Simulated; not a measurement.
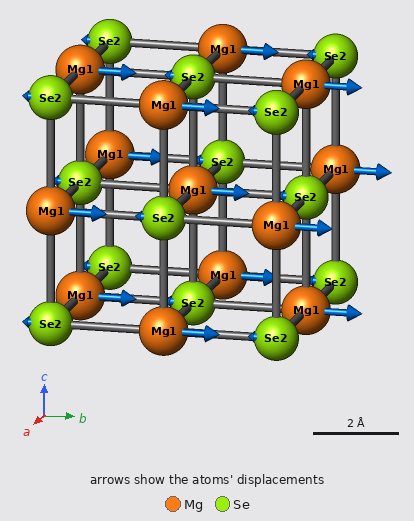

The lowest optical mode of crystalline MgSe (a generated structure), space group Fm-3m (No. 225), at the zone centre. The blue arrows are the displacements of the atoms (eigenvector over the root of the mass), of arbitrary overall length and sign. A ball-and-stick model of the conventional cell (4 times the calculation's cell), seen slightly off an axis. Lengths and directions refer to the drawn axes.

All numbers below come from DFT PBE, scalar-relativistic, plane waves, PAW. (plane-wave cutoff 420 eV; k-point mesh 8 × 8 × 8; occupations fixed; no spin polarisation)

Frequencies are those without the non-analytic (LO–TO) term.

**Is the structure stable against all modes at this point?**

Yes: this softest mode has a real frequency, and so have all others here. That speaks for this wave vector alone: the rest of the zone isn't judged here. This is the T₁u mode (triply degenerate; one member of the set is drawn) at 21.3 meV, the only optical level, infrared-active by symmetry. The Mg sublattice moves against the Se sublattice, along b; it stretches short Mg–Se bonds (2.75 Å); the kinetic energy is shared as Mg 76 %, Se 24 %. Its infrared intensity is 23 (D/Å)²/amu for the set. The value is the transverse one; the longitudinal partner lies at 298 cm⁻¹.

The PBE phonon run behind this took 11 min on one thread of Intel Xeon at 2.5 GHz (Skylake/Cascade Lake), with a peak memory of 1.1 GiB. Launch command: `dft run input.yaml --threads 1 --pin off --max-ram 2560MiB --backend cpu --events-out ev --progress --plain --runs-dir out`. The host was shared with other jobs. The program was a development build.
